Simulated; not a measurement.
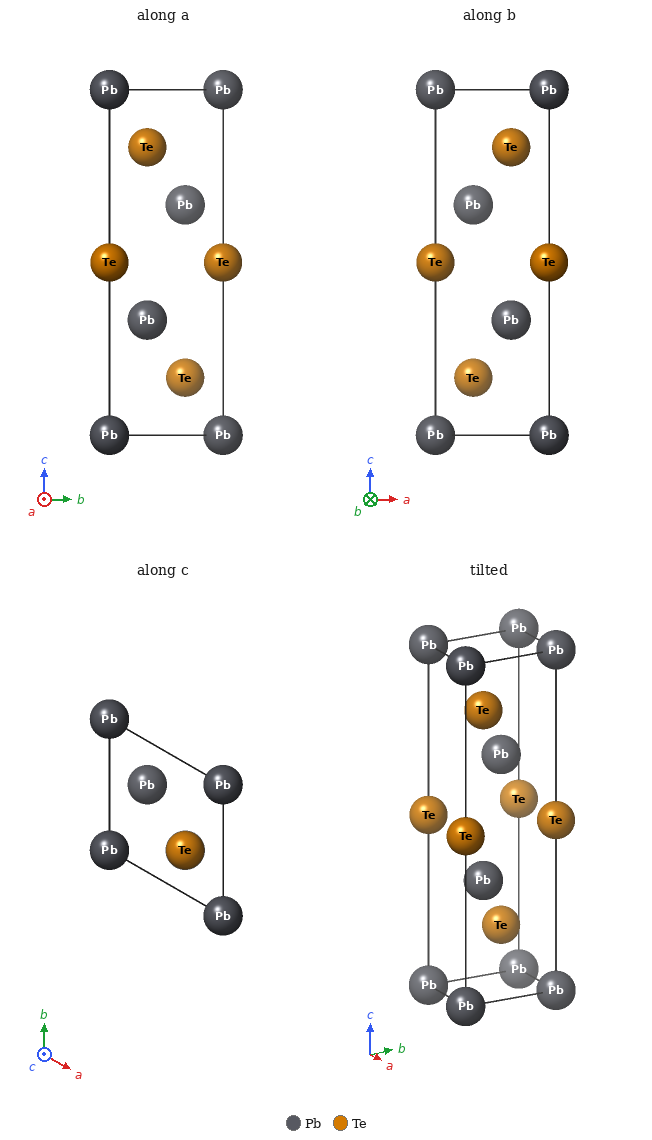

Spheres-only model, viewed along the a axis, along the b axis, along the c axis and slightly off an axis. The parallelepiped is the conventional unit cell.

Lattice parameters: a = 4.4546 Å, b = 4.4546 Å, c = 11.7365 Å, α = 90.000°, β = 90.000°, γ = 120.000°.

> Express the structure as a CIF in P1 with every atom of the cell.

```cif
data_structure
_symmetry_space_group_name_H-M 'P 1'
_symmetry_Int_Tables_number 1
_cell_length_a 4.4546
_cell_length_b 4.4546
_cell_length_c 11.7365
_cell_angle_alpha 90.000
_cell_angle_beta 90.000
_cell_angle_gamma 120.000
_cell_volume 201.69
loop_
_atom_site_label
_atom_site_type_symbol
_atom_site_fract_x
_atom_site_fract_y
_atom_site_fract_z
_atom_site_occupancy
Pb1 Pb 0.0000 0.0000 0.0000 1
Te1 Te 0.6667 0.3333 0.8333 1
Pb2 Pb 0.6667 0.3333 0.3333 1
Te2 Te 0.3333 0.6667 0.1667 1
Pb3 Pb 0.3333 0.6667 0.6667 1
Te3 Te 0.0000 0.0000 0.5000 1
```

The starting point was a structure type filled with these elements by a generator (whether the compound takes this form wasn't checked). The cell was then strained or its atoms displaced on purpose. It went into a calculation with the program.

The r2SCAN single point behind this (2 atoms in its input) took 8.3 s on 4 threads of Arm Neoverse N1, with a peak memory of 0.64 GiB. Command: `dft run input.yaml --threads 4 --pin off --max-ram 3686MiB --backend cpu --events-out ev --progress --plain --runs-dir out`. The host was shared, so the time is rough. The program was a development build.
